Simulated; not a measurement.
## Run report: SrFeO3, density-of-states calculation (part 1 of 2)

- system: SrFeO3 (10 atoms in the cell)
- method: DFT with PBE, PAW plane waves, Ueff = 1.65 eV on Fe d, spin-polarised

The structure is a generated one, with these elements put on the sites of a known structure type; it need not be a known phase. It belongs to a series of runs on one base structure; here: another self-consistent electronic state. Figures and captions count atoms from 1; the log counts them from 0 in places.

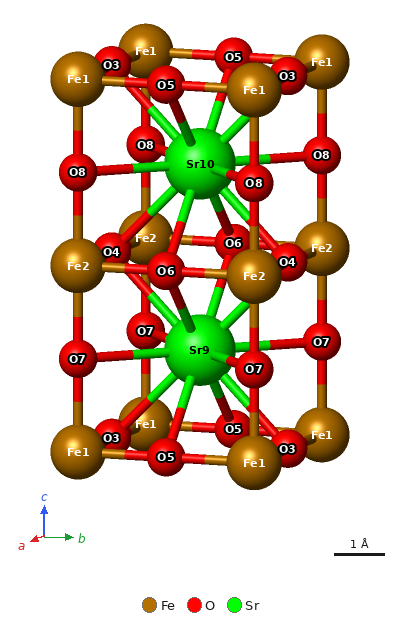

**Figure 1.** The structure (ball-and-stick view of the cell of the calculation, seen slightly off an axis; atoms are numbered from 1 in the order of the input).

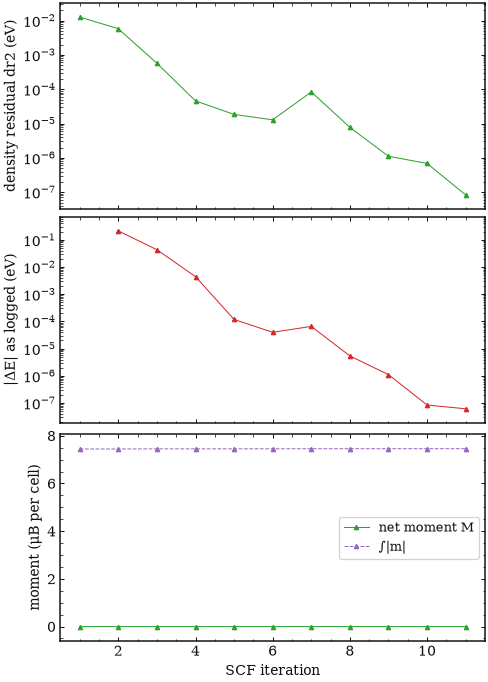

**Figure 2.** Convergence of the self-consistent field: density residual dr2, size of the energy change and magnetic moment against the SCF iteration. The residual comes down, with one marked jump up, by a factor of about 6, at step 7. The net moment stays at 0.0 μB per cell.

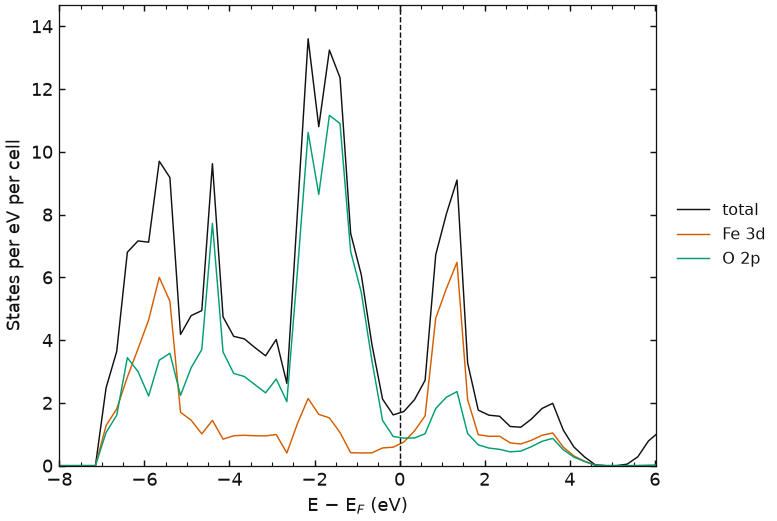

**Figure 3.** Density of states (projected on Löwdin-orthogonalised atomic shells), with energies from the Fermi level. There are states at the Fermi level: a metal at this level of theory.

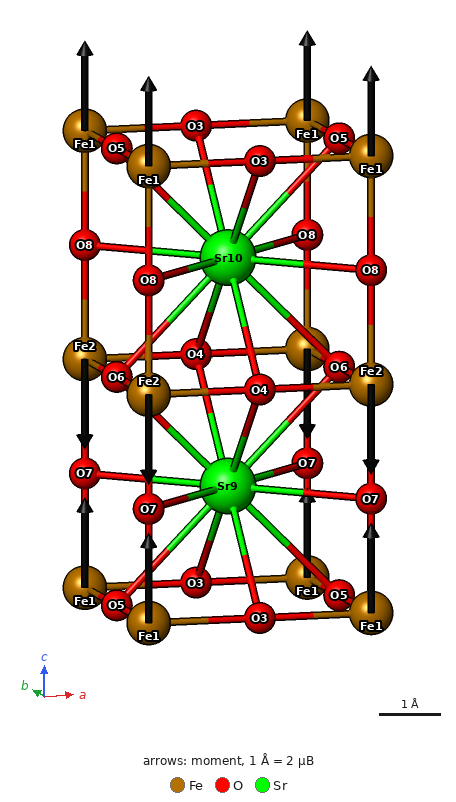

**Figure 4.** Magnetic moments of the sites as black arrows (ball-and-stick view of the cell of the calculation, seen slightly off an axis; atoms are numbered from 1 in the order of the input); small moments hardly show. The run is collinear, so the axis drawn is arbitrary. Site moments: Fe2 (−3.04 μB); Fe1 (3.04 μB); O3, O5 (0.13 μB); O4, O6 (−0.13 μB). They are counted near the atoms and needn't add up to the moment of the cell.

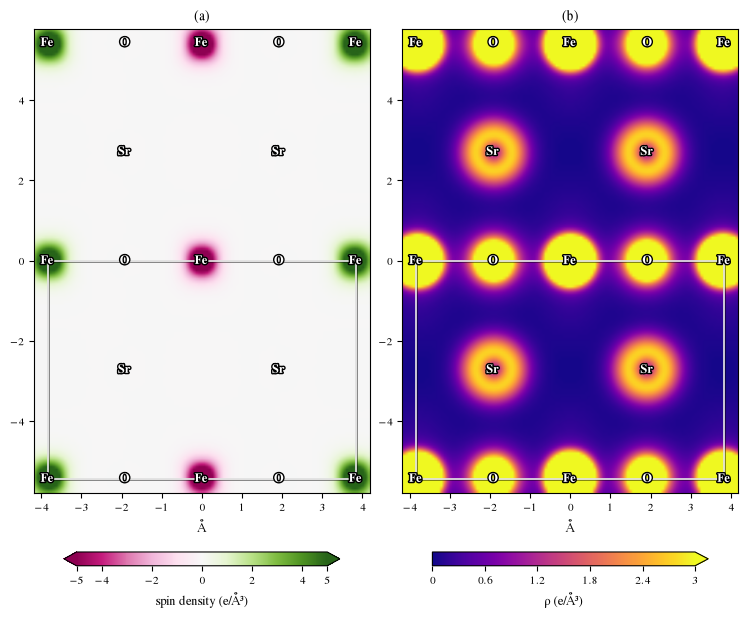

**Figure 5.** (a) magnetisation density (up minus down); (b) valence pseudo-density on the (110) plane of the conventional cell of the magnetic structure. The plane passes through Fe, O and Sr nuclei. Fe–O (1.92 Å): the density is about 0.71 e/Å³ at the midpoint. Sr–O (2.72 Å): ρ at the midpoint is about 0.16 e/Å³. Away from the nuclei the density in this plane falls to 0.04 e/Å³ at its lowest. The cell of the calculation (10 atoms) carries 0.0 μB net. Core electrons are frozen (PAW), so the fields are smoothed inside the atomic spheres.

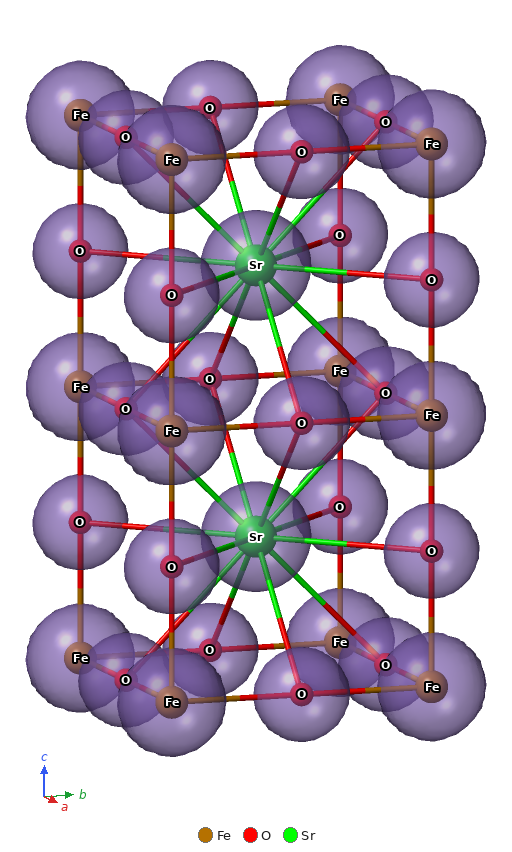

**Figure 6.** Isosurface of the valence pseudo-density at 1.5 e/Å³ (purple), seen at an oblique angle. Sticks mark near contacts. The outline is the cell set on symmetry axes of the magnetic structure. At this value the density breaks into separate islands; it holds about 65 % of the electrons treated as valence (semicore included). It is pinched off along the Fe–O (1.92 Å) and Sr–O (2.72 Å) contacts. On the grid the lowest density along these lines, outside the cores, is 0.71 e/Å³ (Fe–O, 1.92 Å) and 0.16 e/Å³ (Sr–O, 2.72 Å).

The input that produced these results follows, with the program's output.

**The input**
```yaml
crystal:
  lattice:
    - [3.83980297, 0.0, 0.0]
    - [0.0, 3.83980297, 0.0]
    - [0.0, 0.0, 7.67960593]
  atoms:
    - { symbol: Fe, position: [0.0, 0.0, 0.0], spin: 4.0 }
    - { symbol: Fe, position: [0.0, 0.0, 0.5], spin: -4.0 }
    - { symbol: O, position: [0.5, 0.0, 0.0] }
    - { symbol: O, position: [0.5, 0.0, 0.5] }
    - { symbol: O, position: [0.0, 0.5, 0.0] }
    - { symbol: O, position: [0.0, 0.5, 0.5] }
    - { symbol: O, position: [0.0, 0.0, 0.25] }
    - { symbol: O, position: [0.0, 0.0, 0.75] }
    - { symbol: Sr, position: [0.5, 0.5, 0.25] }
    - { symbol: Sr, position: [0.5, 0.5, 0.75] }
kpoints:
  mp_grid: { grid: [6, 6, 3], shift: [0, 0, 0] }
magnetization:
  spin_polarized: true
scf:
  occupations: { method: fermi_dirac }
  lower_state_search: "off"
  max_iter: 200
hamiltonian:
  pseudopotentials: { kind: paw }
  xc: pbe
  hubbard:
    sites: [{ species: Fe, l: d, u_eff: 1.65 }]
    projectors: all-electron-ortho-atomic
basis:
  ecutwfc: 420
  fft_grid_basis: typed
output:
  forces: true
  stress: true
  eigenvalues: true
  bader: true
  populations: true
  elf: true
  write_potential: true
  volumetric_format: npy
  dos:
    e_range: [-12, 8]
    de: 0.05
    projected: { site_lists: { Fe: [Fe], O: [O], Sr: [Sr] } }
  write_density: true
checkpoint:
  read: saved_state
```

Launch command:
```bash
dft run input.yaml --threads 2 --pin off --max-ram 5120MiB --backend cpu --events-out ev --progress --plain --runs-dir out
```

**Log**
```
Warning: checkpoint.read: basis.xc_grid differs: saved 1, current 2 (points along each axis for each point of the dense box; where the key is left out runs that use forces, runs that use the stress, dielectric runs by a finite field, finite-displacement phonons, runs of phonons.displacement_patterns under a GGA or a meta-GGA, phonons by method: dfpt, dielectric runs by the response, runs on support functions, runs on PAW files under a meta-GGA or a hybrid on one, runs at kind: all_electron or under a hybrid on a GGA, runs under a text's formulas of a gradient, and runs on PAW files that evaluate rPW86 or Becke's exchange or LYP's correlation can take a finer level, which can go by the root key accuracy; a number is taken as typed: the saved number, typed, holds this deck to the state's level, where the deck is accepted there); the SCF iterates at this deck's level from the saved density; a trajectory continued from that state goes on on another energy surface; basis.xc_grid: 1, typed and accepted, keeps it on the saved one
Fe: projections on atomic orbitals take those of the free atom [Ne] 3s2 3p6 3d6 4s2, of charge +0.00 (hamiltonian.pseudopotentials.projection_atoms); the dataset's partial waves leave at most 1.1e-6 of an orbital's norm unspanned inside its sphere
O: projections on atomic orbitals take those of the free atom [He] 2s2 2p4, of charge +0.00 (hamiltonian.pseudopotentials.projection_atoms); the dataset's partial waves leave at most 1.9e-8 of an orbital's norm unspanned inside its sphere
Sr: projections on atomic orbitals take those of the free atom [Ar 3d10] 4s2 4p6 5s2, of charge +0.00 (hamiltonian.pseudopotentials.projection_atoms); the dataset's partial waves leave at most 2.8e-6 of an orbital's norm unspanned inside its sphere
Engine: dft, aarch64-unknown-linux-gnu
Pseudopotentials: kind: paw
Pseudopotential: Fe, paw, valence charge 16, recommended cutoff 420 eV (normal), Fe.paw
Pseudopotential: O, paw, valence charge 6, recommended cutoff 420 eV (normal), O.paw
Pseudopotential: Sr, paw, valence charge 10, recommended cutoff 420 eV (normal), Sr.paw
Functional definition: PBE
  parameter kappa = 0.804
  parameter beta = 0.06672455060314922
  exchange = pbe_x(kappa = kappa, mu = beta*pi^2/3)
  correlation = pbe_c(beta = beta)
Crystal: 10 atoms, lattice volume = 113.229 Å³
Basis set: ecut = 420 eV, 2249 PW (Γ), exchange–correlation on 54×54×108 points (8 copies of the dense FFT grid, shifted against one another)
Bands: 58, of which v1, the nominal top of the filled ones, is band 44 counted from 1 (43 counted from 0)
Symmetry: 16 space group operations
Space group: P4/mmm (ITA 123), of the structure as read, at distance tolerance 4.8e-5 Å
Magnetic group: BNS 123.348 (UNI 1008), of the structure as read, at distance tolerance 4.8e-5 Å
k-points: 20 of 108
Non-local potential: Fe, projectors of the file, l = 0: 3, l = 1: 2, l = 2: 3, l = 3: 1
Non-local potential: O, projectors of the file, l = 0: 2, l = 1: 2, l = 2: 1
Non-local potential: Sr, projectors of the file, l = 0: 3, l = 1: 2, l = 2: 2
PAW form: soft (Blöchl's): semilocal exchange-correlation on the pseudo side does not see the compensation charge
PAW one-centre angular grid: Fe, 590 points (default); XC on 64 Gauss nodes
PAW one-centre angular grid: O, 110 points (default); XC on 64 Gauss nodes
PAW one-centre angular grid: Sr, 110 points (default); XC on 64 Gauss nodes
Initial density: read from a saved state, or passed on in memory by an earlier SCF of this step, an earlier step, the calling program or the single point that the run made first
Starting moments: Σ|m| = 8 μB on 2 of 10 sites; this step starts from the density that it was given
Initial wavefunctions: pseudopotential atomic-orbital guess
Functional: x = pbe(κ = 0.804, μ = 0.2195149727645171), c = pbe(β = 0.06672455060314922)
the translation (0, 0, 0.5) carries every atom to within crystal.symmetry.tolerance of an atom of its element with the starting moment reversed, but both spin channels are solved: the run starts from a saved state that isn't shown to keep it, or this solve from the single point that its walk made first
iter 1 solved again at ethr=1.92e-5 eV; its pass at ethr=3.10e-3 eV (dr2=1.69e-2 eV) is discarded
```

The run behind this (10 atoms in its input) took 42 s of wall time on 2 threads (processor not recorded). The program was a development build.
